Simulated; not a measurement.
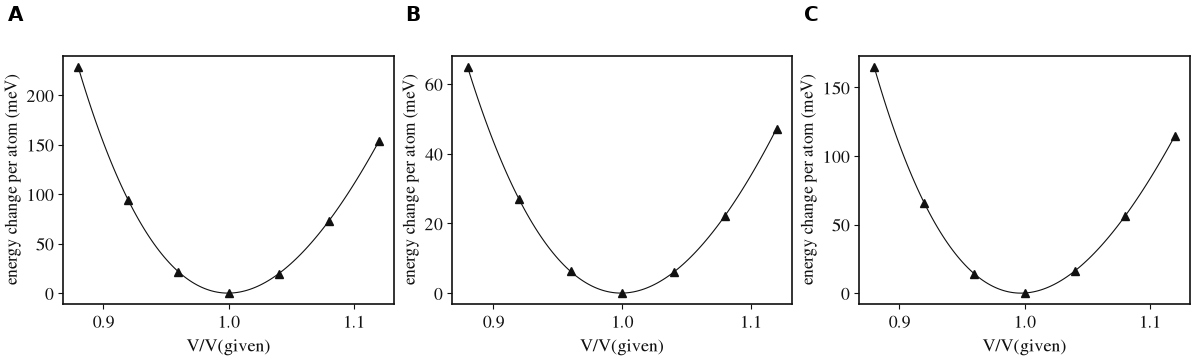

Each panel shows the energy change per atom against V/V(given) for one of these solids: C, Fm-3m (No. 225), 6.9 Å³/atom; Co, P6_3/mmc (No. 194), 9.6 Å³/atom; Mo, P6/mmm (No. 191), 15.3 Å³/atom.

Computed with an electronic-structure code: plane-wave DFT, scalar-relativistic PAW made under PBE with cores redone for the functional, no dispersion; the given relaxed cell is scaled uniformly, energy at zero smearing counts from the unscaled cell, pressure at the given Fermi-Dirac smearing is positive in compression. Level: LDA, no spin polarisation.

Q: Match the panels to the solids.

A: A is Mo (energy change per atom from 0 meV to 229 meV, V0 15.34 Å³/atom, B0 269 GPa); B is C (energy change per atom from 0.00 meV to 64.90 meV, V0 6.857 Å³/atom, B0 178 GPa); C is Co (energy change per atom from 0 meV to 165 meV, V0 9.597 Å³/atom, B0 315 GPa).

For Co, limits of the calculation: held non-magnetic: a magnetic state may lie lower.

Run times: 21 timed runs behind this took 0.77 to 8.9 s of wall time each (median 1.8 s), on 2 threads of Arm Neoverse N1 (where recorded). Some hosts were shared, and the program was a development build.
